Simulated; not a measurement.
## What a change does: single-point calculation on Pd

System: Pd (1 atom in the cell).
Method of run A: DFT r2SCAN, scalar-relativistic, plane waves, PAW, no spin polarisation.

The structure was made by a generator; it need not be a known phase. Text and figures count atoms from 1; the logs count them from 0 in places.

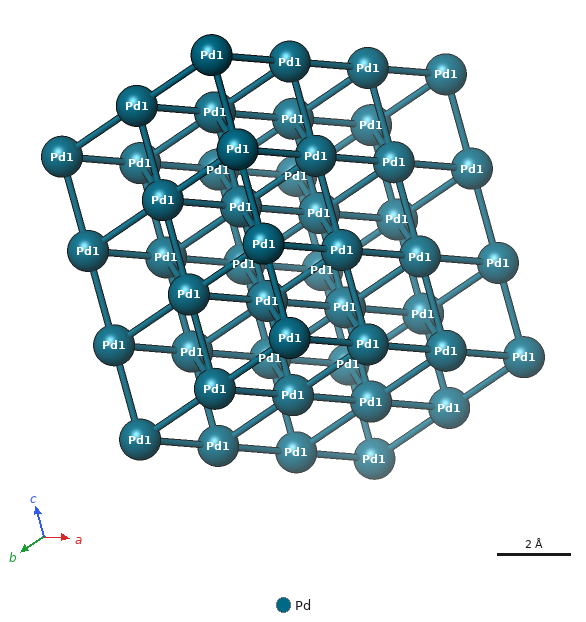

The structure as given in the input (ball-and-stick view of the cell of the calculation, repeated 3 × 2 × 3, seen at an oblique angle; atoms are numbered from 1 in the order of the input).

## The input, run A
```yaml
crystal:
  lattice:
    - [-1.5698711739, 1.5698711739, 1.5698711739]
    - [1.5698711739, -1.5698711739, 1.5698711739]
    - [1.5698711739, 1.5698711739, -1.5698711739]
  atoms:
    - { symbol: Pd, position: [0.0, 0.0, 0.0] }
basis:
  ecutwfc: 600
  ecutrho_ratio: 5
kpoints:
  mp_grid: { grid: [18, 18, 18] }
hamiltonian:
  xc: r2scan
scf:
  occupations: { method: gaussian, width: 0.05 }
output:
  forces: true
  stress: true
  eigenvalues: true
```

Hardware: 2 threads of an x86-64 CPU, shared host.

## Output, shortened to warnings, some set-up lines, iterations and results (run A)
```
Basis set: ecut = 600 eV, 531 PW (Γ), exchange–correlation on 100×100×100 points (64 copies of the dense FFT grid, shifted against one another)
Symmetry: 48 space group operations
k-points: 195 of 5832
Initial density: superposition of atomic densities (neutral atoms: chi_scale 0, normalization atom), corrected by the library's trained network
[...]
SCF iter   1: F=—  HF=-6985.690160 eV  |F-HF|=—  |Δ(HF+E_count)|=         —  Δρ=2.13e-2  dr2=5.05e-2  dr2_τ=1.12e-2  ethr=1.77e-3  ⟨swp⟩=5.9  Hψ=14805  notcnv=0
SCF iter   2: F=—  HF=-6985.701239 eV  |F-HF|=—  |Δ(HF+E_count)|=   1.11e-2  Δρ=1.26e-2  dr2=1.36e-2  dr2_τ=1.97e-3  ethr=2.80e-4  ⟨swp⟩=2.8  Hψ=5655  notcnv=0  defer=15
SCF iter   3: F=—  HF=-6985.697516 eV  |F-HF|=—  |Δ(HF+E_count)|=   3.72e-3  Δρ=4.90e-3  dr2=1.21e-3  dr2_τ=8.60e-5  ethr=7.57e-5  ⟨swp⟩=2.1  Hψ=4219  notcnv=0  defer=15
SCF iter   4: F=—  HF=-6985.697427 eV  |F-HF|=—  |Δ(HF+E_count)|=   8.98e-5  Δρ=1.09e-3  dr2=1.49e-4  dr2_τ=7.01e-6  ethr=6.73e-6  ⟨swp⟩=2.0  Hψ=4103  notcnv=0  defer=15
SCF iter   5: F=—  HF=-6985.697401 eV  |F-HF|=—  |Δ(HF+E_count)|=   2.56e-5  Δρ=2.06e-4  dr2=5.43e-6  dr2_τ=1.95e-7  ethr=8.30e-7  ⟨swp⟩=2.4  Hψ=3476  notcnv=0  defer=15
SCF iter   6: F=—  HF=-6985.697399 eV  |F-HF|=—  |Δ(HF+E_count)|=   1.60e-6  Δρ=1.07e-5  dr2=7.35e-9  dr2_τ=8.47e-10  ethr=5.56e-10  ⟨swp⟩=3.7  Hψ=11281  notcnv=0
SCF iter   7: F=-6985.697399 eV  HF=-6985.697399 eV  |F-HF|=1.02e-10  |Δ(HF+E_count)|=   8.04e-9  Δρ=1.16e-6  dr2=1.58e-10  dr2_τ=1.77e-11  ethr=4.08e-11  ⟨swp⟩=2.0  Hψ=7528  …
SCF 1 converged in 7 iterations: F = -6985.697399 eV  dr2 = 1.58e-10
SCF converged after 7 iterations
Free energy (F): -6985.697399 eV
Harris-Foulkes:  -6985.697399 eV  (|F-HF|=1.02e-10)
Internal energy: -6985.695468 eV  (E = F + TS)
E sigma→0 (E₀):  -6985.696434 eV
Entropy (-TS):   -0.001931 eV (-1.931 meV/atom)
Fermi energy:    18.372057 eV
--- Per-component energies (eV) ---
  E_band       = -173.158954
  E_kinetic    = 515.083697
  E_local      = -1820.971032  (includes V_loc(G=0)·N_el)
  E_nonlocal   = 217.743278
  E_hartree    = 738.910005
  E_xc         = -159.943345
  E_vxc        = -231.900847  (∫ρ·V_xc dr)
  E_paw        = -3772.215223  (= ΣΔE_a)
  E_vpaw       = -347.983189  (= ΣTr[D̂ρ^β])
  E_aug_tail   = 0.000012  (compensation charges beyond the density's cutoff)
  E_vtau       = 17.048643  (kinetic-family band-sum trace: ∫τ·v_τ [+ j·A + Jᵃ·Aᵃ] dr)
  E_ewald      = -2703.850775
  E_core_change = -0.452087  (= ΣΔE_core)
  E_smearing   = -0.001931  (= −TS)
  E_closure    = 0.000000  (closes the sum)
  Σ components = -6985.697399   (vs F -6985.697399, Δ=0.00e0)
--- Forces (eV/Å), atoms counted from 1 ---
  atom   1  Pd    -0.00000000     0.00000000    -0.00000000
  max |Σ_I F_I| component: 7.60e-32 eV/Å
--- Stress (GPa, compression-positive) ---
       -4.918529      -0.000000      -0.000000
       -0.000000      -4.918529       0.000000
       -0.000000       0.000000      -4.918529
  P = ⅓ Tr σ = -4.9185 GPa (-49.185 kbar)
```

For run B the input was changed thus:
```diff
-  mp_grid: { grid: [18, 18, 18] }
+  mp_grid: { grid: [8, 8, 8] }
-  xc: r2scan
+  xc: pbe
```

Predict how the results change.

The total energies belong to different methods, so their difference says nothing on which is more stable or more accurate. The pressure goes from −4.92 to −0.04 GPa. The functional changes from r2SCAN to PBE. The SCF takes 6 iterations against 7. The irreducible k-points go from 195 to 29.

## Output, shortened to warnings, some set-up lines, iterations and results (run B)
```
Basis set: ecut = 600 eV, 531 PW (Γ), exchange–correlation on 50×50×50 points (8 copies of the dense FFT grid, shifted against one another)
Symmetry: 48 space group operations
k-points: 29 of 512
Initial density: superposition of atomic densities (neutral atoms: chi_scale 0, normalization atom), corrected by the library's trained network
[...]
SCF iter   1: F=—  HF=-6972.784920 eV  |F-HF|=—  |Δ(HF+E_count)|=         —  Δρ=4.35e-3  dr2=1.70e-3  ethr=1.77e-3  ⟨swp⟩=5.6  Hψ=2145  notcnv=0
SCF iter   2: F=—  HF=-6972.784817 eV  |F-HF|=—  |Δ(HF+E_count)|=   1.02e-4  Δρ=2.16e-3  dr2=2.98e-4  ethr=9.43e-6  ⟨swp⟩=2.3  Hψ=764  notcnv=0
SCF iter   3: F=—  HF=-6972.784784 eV  |F-HF|=—  |Δ(HF+E_count)|=   3.35e-5  Δρ=1.05e-3  dr2=3.52e-5  ethr=1.66e-6  ⟨swp⟩=2.3  Hψ=552  notcnv=0
SCF iter   4: F=—  HF=-6972.784814 eV  |F-HF|=—  |Δ(HF+E_count)|=   3.04e-5  Δρ=1.93e-4  dr2=1.01e-6  ethr=1.96e-7  ⟨swp⟩=2.3  Hψ=499  notcnv=0
SCF iter   5: F=-6972.784816 eV  HF=-6972.784816 eV  |F-HF|=9.90e-9  |Δ(HF+E_count)|=   1.82e-6  Δρ=1.15e-5  dr2=4.56e-9  ethr=5.62e-9  ⟨swp⟩=2.8  Hψ=662  notcnv=0
SCF iter   6: F=-6972.784816 eV  HF=-6972.784816 eV  |F-HF|=2.18e-11  |Δ(HF+E_count)|=   1.08e-8  Δρ=1.12e-6  dr2=6.78e-11  ethr=2.53e-11  ⟨swp⟩=2.1  Hψ=1148  notcnv=0
SCF 1 converged in 6 iterations: F = -6972.784816 eV  dr2 = 6.78e-11
SCF converged after 6 iterations
Free energy (F): -6972.784816 eV
Harris-Foulkes:  -6972.784816 eV  (|F-HF|=2.18e-11)
Internal energy: -6972.780692 eV  (E = F + TS)
E sigma→0 (E₀):  -6972.782754 eV
Entropy (-TS):   -0.004124 eV (-4.124 meV/atom)
Fermi energy:    18.534403 eV
--- Per-component energies (eV) ---
  E_band       = -155.318800
  E_kinetic    = 513.509034
  E_local      = -1816.618405  (includes V_loc(G=0)·N_el)
  E_nonlocal   = 217.198462
  E_hartree    = 735.735399
  E_xc         = -168.437264
  E_vxc        = -211.292264  (∫ρ·V_xc dr)
  E_paw        = -3750.317155  (= ΣΔE_a)
  E_vpaw       = -329.586126  (= ΣTr[D̂ρ^β])
  E_aug_tail   = 0.000012  (compensation charges beyond the density's cutoff)
  E_ewald      = -2703.850775
  E_smearing   = -0.004124  (= −TS)
  E_closure    = 0.000000  (closes the sum)
  Σ components = -6972.784816   (vs F -6972.784816, Δ=0.00e0)
--- Forces (eV/Å), atoms counted from 1 ---
  atom   1  Pd     0.00000000     0.00000000    -0.00000000
  max |Σ_I F_I| component: 9.50e-33 eV/Å
--- Stress (GPa, compression-positive) ---
       -0.040525       0.000000      -0.000000
       -0.000000      -0.040525      -0.000000
        0.000000       0.000000      -0.040525
  P = ⅓ Tr σ = -0.0405 GPa (-0.405 kbar)
```

## The two runs side by side

| quantity | run A | run B |
| --- | --- | --- |
| outcome | converged | converged |
| free energy per atom (eV) | −6985.6974 | −6972.7848 |
| energy per atom, smearing taken to zero (eV) | −6985.6964 | −6972.7828 |
| gap on the mesh (eV) | 0.00 | 0.00 |
| pressure (GPa) | −4.92 | −0.04 |
| largest force (eV/Å) | 0.000 | 0.000 |
| SCF iterations | 7 | 6 |
| irreducible k-points | 195 | 29 |
| plane waves at Γ | 531 | 531 |

Wall-clock times: PBE single point, 0.34 s; r2SCAN single point, 1.9 s. They ran on 2 threads (processor not recorded). The times give a sense of scale, and aren't a controlled comparison. The program was a development build.
